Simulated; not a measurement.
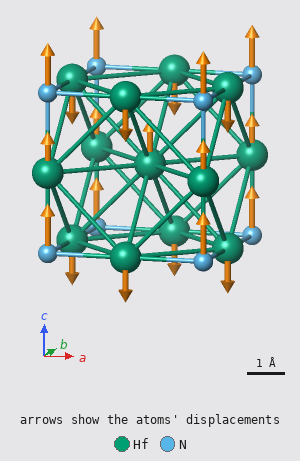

One vibrational mode of a crystal of Hf4N (a generated structure) at the zone centre. The orange arrows are the displacements of the atoms (eigenvector over the root of the mass), of arbitrary overall length and sign. A ball-and-stick model of the cell of the calculation, seen slightly off an axis.

The calculation used DFT PBE, scalar-relativistic, plane waves, PAW.

Input
```yaml
crystal:
  lattice:
    - [4.5152076564, 0.0, 0.0]
    - [0.0, 4.5152076564, 0.0]
    - [0.0, 0.0, 4.5152076564]
  atoms:
    - { symbol: Hf, position: [0.5, 0.0, 0.0] }
    - { symbol: Hf, position: [0.0, 0.5, 0.0] }
    - { symbol: Hf, position: [0.0, 0.0, 0.5] }
    - { symbol: Hf, position: [0.5, 0.5, 0.5] }
    - { symbol: "N", position: [0.0, 0.0, 0.0] }
basis:
  ecutwfc: 420
kpoints:
  mp_grid: { grid: [8, 8, 8] }
hamiltonian:
  xc: pbe
scf:
  occupations: { method: fermi_dirac, width: 0.15 }
output:
  eigenvalues: true
phonons:
  method: dfpt
  eigenvectors: true
```

Launched with:
```bash
dft run input.yaml --threads 1 --pin off --max-ram 3072MiB --backend cpu --events-out ev --progress --plain --runs-dir out
```

The frequencies depend somewhat on the k-mesh and the smearing.

Give the symmetry, activity and frequency of this mode.

This is the T₁u mode (triply degenerate; one member of the set is drawn) at 13.8 meV, the lowest optical level, infrared-active by symmetry. All motion is along c; the kinetic energy is shared as Hf 97 %, N 3 %. In this calculation the crystal has no gap, so free carriers would screen its infrared response.

Timing: the PBE phonon run behind this took 8.1 min (wall time) on one thread of Arm Neoverse V2, with a peak memory of 2.1 GiB. The host was shared, so the time is rough. The program was a development build.
